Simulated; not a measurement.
LaMg$_{2}$ (Fd-3m, No. 227): the end point of a relaxation with the program, DFT, PAW plane waves, pbe; the starting structure was generated, so it need not be a known form of this composition.

```cif
data_structure
_symmetry_space_group_name_H-M 'Fd-3m:1'
_symmetry_Int_Tables_number 227
_cell_length_a 8.7892
_cell_length_b 8.7892
_cell_length_c 8.7892
_cell_angle_alpha 90.000
_cell_angle_beta 90.000
_cell_angle_gamma 90.000
_cell_volume 678.96
loop_
_atom_site_label
_atom_site_type_symbol
_atom_site_symmetry_multiplicity
_atom_site_Wyckoff_symbol
_atom_site_fract_x
_atom_site_fract_y
_atom_site_fract_z
_atom_site_occupancy
La1 La 8 b 0.50000 0.00000 0.00000 1
Mg1 Mg 16 c 0.12500 0.62500 0.62500 1
```

Q: What will a map of the projected electrostatic potential along [001] show? Computed as the sum of neutral-atom potentials (tabulated electron scattering factors, B = 0.5 Å²) projected along the beam and smoothed by 0.25 Å; brighter is more positive. The display is stretched by a gamma of 0.7; percentages refer to the linear signal.

A: The columns repeat on a square net with a repeat of 3.11 Å (plane group p4mm). The brightest columns hold 1 La per repeat; in falling brightness follow 1 Mg (about 25 %). Brightness is counted from the darkest point of the image. The closest visible columns (La and Mg) are 1.55 Å apart in projection. Along the beam the structure repeats every 8.79 Å (by the cell; the image doesn't show it).

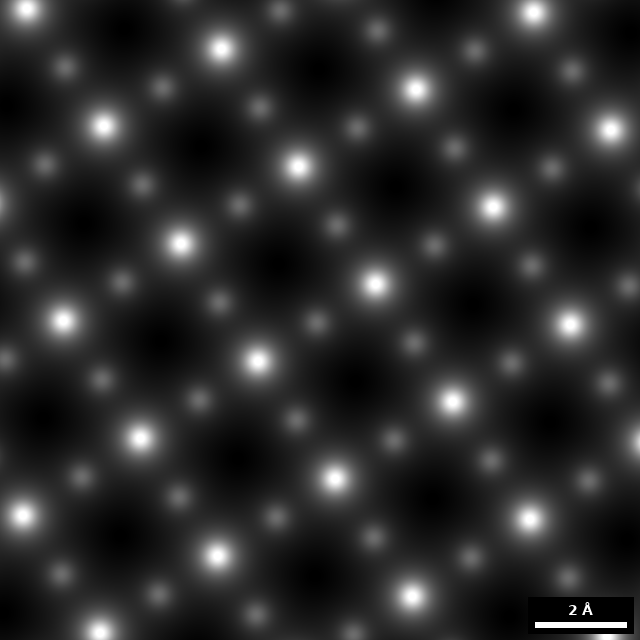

The simulated image.

Q: What mean inner potential do neutral atoms give for this crystal?

A: About 16 V (the sum of the forward scattering factors over the cell volume; bonding usually lowers the true value).

Time and hardware: the run behind this (6 atoms in its input) took 36 s of wall time on 2 threads of Arm Neoverse N1, with a peak memory of 0.55 GiB. Launch command: `dft run input.yaml --threads 2 --pin off --max-ram 2560MiB --backend cpu --events-out ev --progress --plain --runs-dir out`. The host was shared with other jobs. The program was a development build.
